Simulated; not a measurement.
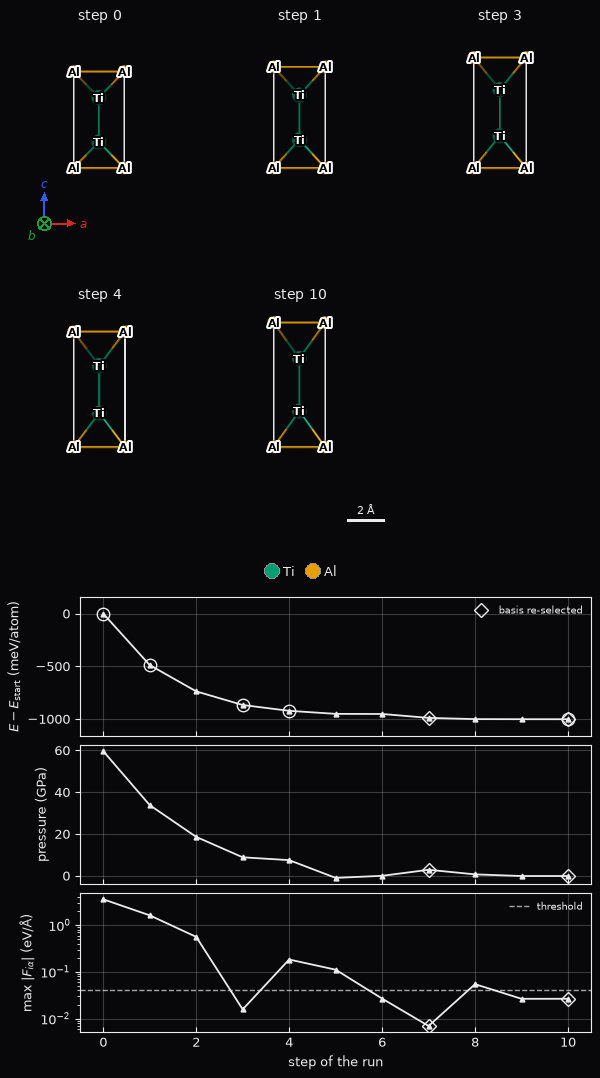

Frames of a relaxation of solid Ti$_{2}$Al (a generated structure, set up in P4/mmm) (coarse preliminary run), marked on the history of the run. A ball-and-stick model of the cell of the calculation, seen along the b axis.

Method: DFT PBE, scalar-relativistic, plane waves, PAW. Settings: plane-wave cutoff 420 eV; k-point mesh 6 × 6 × 4; occupations gaussian; smearing width 0.1 eV; no spin polarisation; cell and atoms relaxed; force threshold 0.04 eV/Å; at most 70 steps.

Describe the path.

After 8 accepted moves (10 points after the start) the energy has fallen by 1002 meV per atom. The largest force component goes from 3.6 to 0.027 eV/Å. Pressure: 59.61 GPa at the start and −0.08 GPa at the end. The SCF was repeated twice at an unchanged geometry on a basis and grid sized afresh for the cell, which shifted the energy by 37.0 meV per atom at most. The largest moves relative to the cell, 0.13 Å, are those of Ti atoms. Al stays in place. Cell: a = b 2.735 → 2.786 Å (+1.9 %), c 5.226 → 6.744 Å (+29.1 %). Volume +33.9 %. Some distances before and after: Ti–Ti 2.822 → 3.896 Å, Ti–Ti 2.404 → 2.848 Å, Al–Ti 2.394 → 2.771 Å, Ti–Ti 2.735 → 2.786 Å. The space group stays P4/mmm (No. 123). Cost: 41 s on 1 thread of Intel(R) Xeon(R) Processor @ 2.50GHz (Skylake/Cascade Lake), on a shared host, peak memory 0.37 GiB. Energy changes below include the shifts from bases selected anew. From step 0 to 1: Ti atoms move most (0.05 Å), volume +9.5 %, energy −488 meV per atom. From step 1 to 3: Ti atoms move most (0.07 Å), volume +13.3 %, energy −379 meV per atom. From step 3 to 4: Ti atoms move most (0.02 Å), volume −0.5 %, energy −55.0 meV per atom. From step 4 to 10: Ti atoms move most (0.04 Å), volume +8.5 %, energy −79.7 meV per atom.

```tsv
step	E − E(0), meV/atom	largest force component, eV/Å	pressure, GPa	volume, Å³/atom	note
0	0.00	3.5839	59.61	13.031	
1	-488.07	1.6259	33.81	14.273	
2	-737.44	0.5620	18.63	15.307	
3	-866.84	0.0158	8.87	16.170	
4	-921.89	0.1840	7.51	16.086	
5	-950.87	0.1115	-0.97	17.121	
6	-951.95	0.0268	0.02	16.952	
7	-988.99	0.0069	2.89	16.952	same geometry, new basis
8	-1000.62	0.0547	0.71	17.275	
9	-1001.49	0.0265	-0.08	17.452	
10	-1001.63	0.0266	-0.08	17.452	same geometry, new basis
```

Limits of the set-up: the k-point mesh may be coarse for a cell with partly filled bands.
